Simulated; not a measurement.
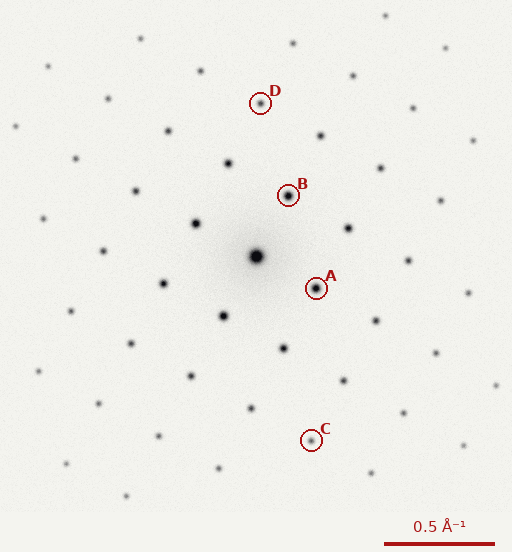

Kinematic zone-axis pattern, calculated for 80 keV electrons with B = 0.5 Å². The zone axis points towards the electron source and the pattern is seen from the source side.

Crystal: CeTe, space group Fm-3m (No. 225), a = 6.40 Å. Structure: the input geometry of an electronic-structure calculation (not necessarily at equilibrium).

Spot A is indexed -2 0 0 and spot B 0 -2 0.

Q: What are the indices of the remaining marked spots?

A: C = 2A − 2B = -4 4 0 (d = 1.132 Å). D = −A + 2B = 2 -4 0 (d = 1.432 Å).

Q: Find the zone axis.

A: The cross product of A and B is parallel to [001]; every spot obeys hu + kv + lw = 0.

Q: What are the spacings of A and B and the angle between them?

A: d(A) = 3.202 Å, d(B) = 3.202 Å, and the angle is 90.0°.

Timing: the PBEsol single point behind this (2 atoms in its input) took 2.5 min (wall time) on 4 threads (processor not recorded). The program was a development build.
